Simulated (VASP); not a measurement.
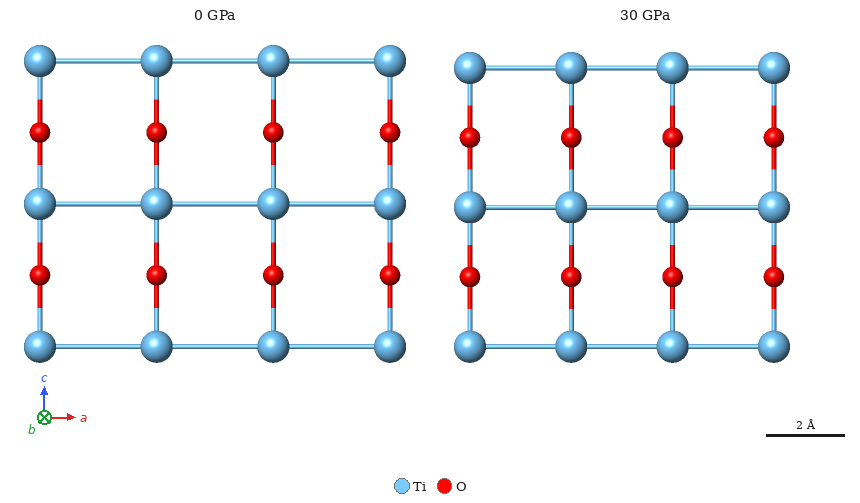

Crystalline TiO (a generated structure, set up in P4/mmm), relaxed (cell and atoms) at several target pressures. The picture shows the first and the last member. The picture is a ball-and-stick view of the cell of the calculation, repeated 3 × 1 × 2 with one cell outlined, seen along the b axis.

Computed with VASP 6.6.1: PBE, VASP PAW PBE potentials, recommended. Set-up: plane-wave cutoff 600 eV; k-point mesh 9 × 9 × 7; occupations fermi-dirac; smearing width 0.05 eV; no spin polarisation.

```
pressure (GPa)  volume (Å³/atom)  a (Å)  c (Å)
             0            16.677  3.009  3.683
             2            16.062  2.956  3.675
             5            15.322  2.892  3.663
            10                 ?      ?      ?
            20            13.139  2.695  3.618
            30            12.273  2.613  3.594
```

### Estimate the missing row from the others, and compare with the calculation.

Murnaghan's form V = V₀(1 + B′P/B₀)^(−1/B′), with V₀ = 16.677 Å³ from the row at zero pressure, fits the other rows with B₀ = 49.7 GPa and B′ = 4.03 (largest miss 0.009 Å³). At 10 GPa it gives 16.677 × (1 + 4.03 × 10/49.7)^(−1/4.03) = 14.392 Å³ per atom. The calculation gives 14.389 Å³/atom (a = 2.809 Å, c = 3.647 Å). The estimate is 0.003 Å³/atom too high. From the first member to the last: Ti–Ti 3.009 → 2.613 Å, O–Ti 1.842 → 1.797 Å.

The whole series:

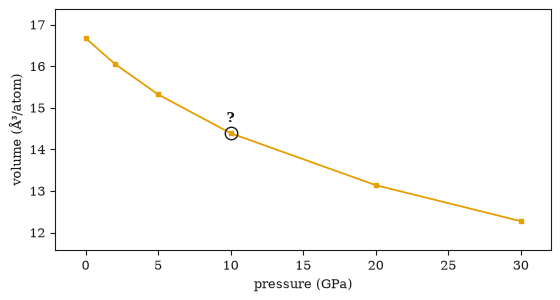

Run times: 6 timed runs behind this (PBE cell relaxation; inputs of 2 atoms) took 40 s to 3.6 min of wall time each (median 2.2 min), on one MPI rank of Intel Xeon Platinum 8488C (Sapphire Rapids). Launch command: `mpirun -np 1 vasp_std > vasp.out`. The hosts were shared with other jobs.
